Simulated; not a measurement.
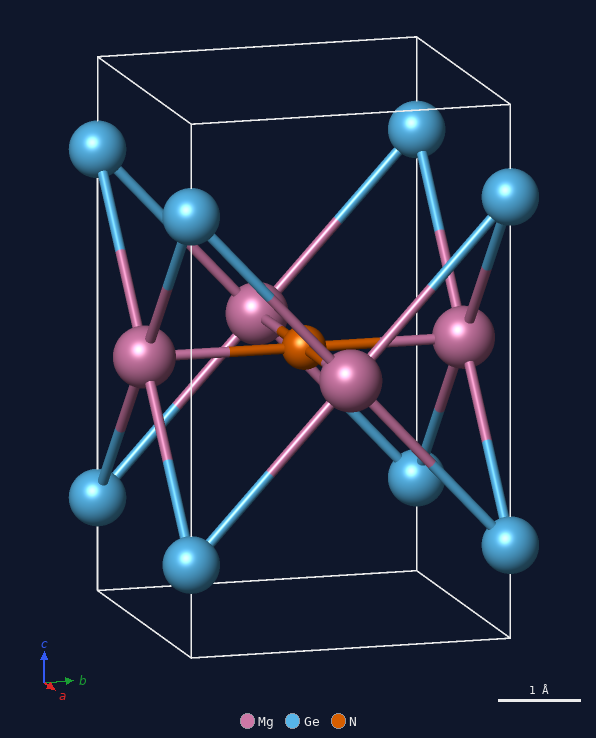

An orthographic ball-and-stick view of the structure, slightly off an axis. One unit cell is framed, with atoms on its boundary repeated. Cell: a = 4.07 Å, b = 4.07 Å, c = 6.68 Å, α = 90.00°, β = 90.00°, γ = 90.00°.

Origin of the cell: a random cell made by a generator, so it need not be a real form of the compound. Earlier steps of the study may have refined or changed the cell and positions. A calculation with the program used it as input.

Notes on the structure:

The formula is Mg$_{2}$Ge$_{2}$N. Within 0.01 Å the space group is P4/mmm (No. 123), primitive tetragonal. With Z = 1, the cell contains 2 Mg, 2 Ge, 1 N. Ge is coordinated by four Mg and one Ge (about 3.0 Å to Mg, 2.3 Å to Ge). The coordination shell of N holds four Mg in a square planar arrangement at about 2.0 Å. The bonds build a three-dimensional framework.

Results below were computed with DFT PBE, scalar-relativistic, plane waves, PAW; the settings were a basis cut at 420 eV, a 10×10×6 grid in reciprocal space, Gaussian smearing of 0.1 eV, no spin polarisation.

Metal or not?

No gap: in this calculation bands cross the Fermi level.

What charge does Bader's analysis assign to each element?

Mg +1.58 e; Ge -0.54 e; N -2.08 e.

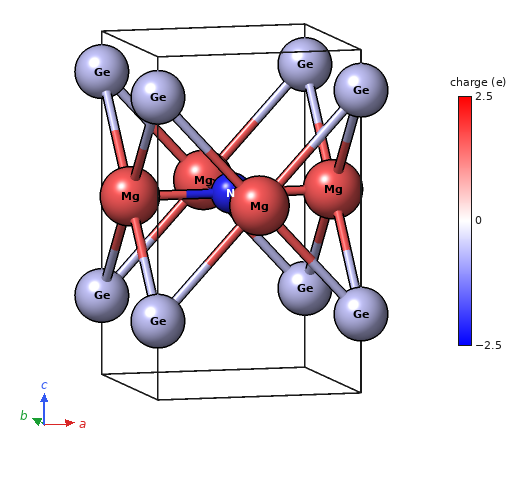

The atoms coloured by those charges. The run's cell of 5 atoms is drawn, so axes and origin can differ from the first picture.

Is this an equilibrium geometry for the method given?

Yes. All forces vanish to within 0.01 eV/Å. The pressure is 0.0 GPa, close to zero.

Timing: the PBE single point behind this (5 atoms in its input) took 2.5 min of wall time on one thread of Intel Xeon at 2.7 GHz, with a peak memory of 0.67 GiB. Launch command: `dft run input.yaml --threads 1 --pin off --max-ram 2560MiB --backend cpu --events-out ev --progress --plain --runs-dir out`. The host was shared with other jobs. The program was a development build.
